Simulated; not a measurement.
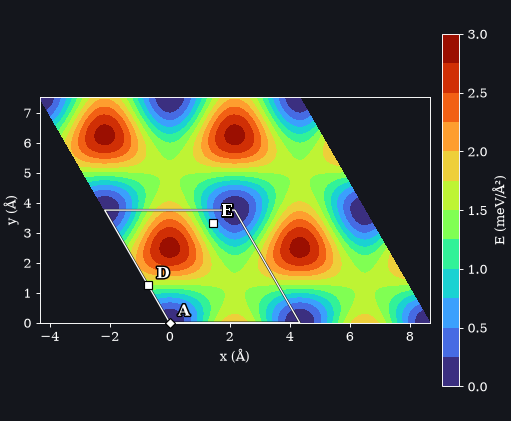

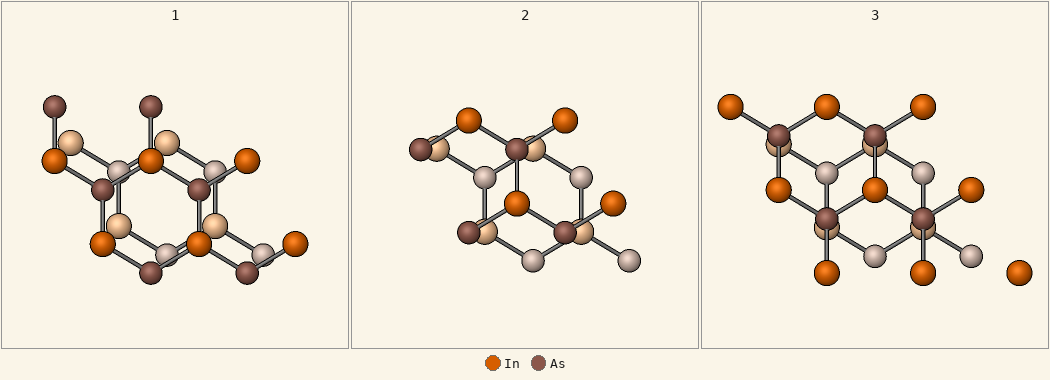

A bilayer of two InAs sheets of the honeycomb type (4 atoms in the cell). The upper layer of a bilayer is slid over the lower one; relaxed at each slide: nothing; the origin of the map has As4 above In1; the distance between the facing planes is held at 4.34 Å. Places are given modulo a cell vector. The map is drawn in real space over the plane of the slide. Grid: 9 × 9 points; 19 points were computed and 62 follow by symmetry. All energies are given in meV/Å² relative to the lowest grid point. At a held distance the lowest stacking need not be the one that binds best once the distance relaxes. These are results of DFT PBE+D3(BJ), scalar-relativistic, plane waves, PAW, not measurements. Settings: cutoff 420 eV, k-mesh 6×6×1, gaussian smearing 0.05 eV, no spin polarisation.

Drawn: filled contours, the outline of one cell of the 2 × 2 shown, lettered points. Between grid points the surface is interpolated. The numbered pictures are the structures at these points, in random order. They are seen from 5° off the normal. The lower layer is drawn fainter.

Q: Which structure belongs to which point?

A: A is structure 3: (0/9, 0/9) of the cell vectors, 0.00 meV/Å²; D is structure 1: (0/9, 3/9) of the cell vectors, 1.47 meV/Å²; E is structure 2: (7/9, 8/9) of the cell vectors, 0.71 meV/Å².

PAW datasets: the set soft_1.

Cost: the run behind this (4 atoms in its input) took 4.5 min of wall time on one thread of Arm Neoverse V2. The command was `dft run input.yaml --threads 1 --pin off --max-ram 3072MiB --backend cpu --events-out ev --progress --plain --runs-dir out`. The host was shared, so the time is rough. The program was a development build.
